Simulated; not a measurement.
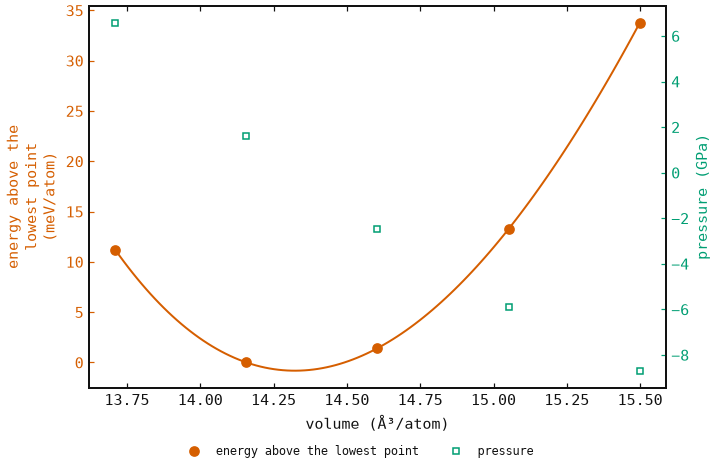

How it was computed, with a development build: equation of state of a cubic crystal from periodic Kohn-Sham density functional theory without spin, third-order Birch-Murnaghan fit to the free energies; pressure of the converged LAPW basis. Level: r2SCAN, no spin-orbit coupling.

- structure type: rock salt
- atoms in cell: 2
- space group number: 225
- lattice centring: face-centred primitive
- k mesh: 12×12×12
- occupation method: Fermi–Dirac
- occupation width: 0.1 eV
- datasets: all-electron LAPW
- density tolerance: 1e−09 eV
- bands: 32
- dirac inner shells: no
- nucleus: point
- search for lower states: default

Caption: Energy above the lowest point and pressure against volume for HgO, space group Fm-3m (No. 225) (one of a set of cubic test structures, which need not be the stable phase).

A third-order Birch–Murnaghan fit gives V0 = 14.32 Å³/atom, B0 = 135 GPa and B′ = 5.1. The energy above the lowest point is 11.2 meV/atom at volume 13.71 Å³/atom and 33.7 meV/atom at 15.50 Å³/atom; the lowest computed point is at volume 14.16 Å³/atom (0.0 meV/atom), and no other minimum shows among the points. The pressure falls from 6.6 GPa at volume 13.71 Å³/atom to −8.7 GPa at 15.50 Å³/atom, and changes sign near 14.33 Å³/atom.

Note: cubic model structure, not the ambient form.

One of the inputs:
```
crystal:
  lattice:
    - [0.0, 2.444325830888, 2.444325830888]
    - [2.444325830888, 0.0, 2.444325830888]
    - [2.444325830888, 2.444325830888, 0.0]
  atoms:
    - { symbol: Hg, position: [0, 0, 0] }
    - { symbol: O, position: [0.5, 0.5, 0.5] }
kpoints:
  mp_grid: { grid: [12, 12, 12] }
hamiltonian:
  xc: r2scan
  pseudopotentials:
    kind: all_electron
    nuclear_model: point
    lapw: { basis_error: "0.25 meV" }
scf:
  occupations: { method: fermi_dirac, width: 0.1 }
  convergence: { dr2_threshold: "1e-9 eV" }
  max_iter: 300
output:
  forces: true
  stress: true
```

Run as:
```bash
dft run input.yaml --threads 2
```
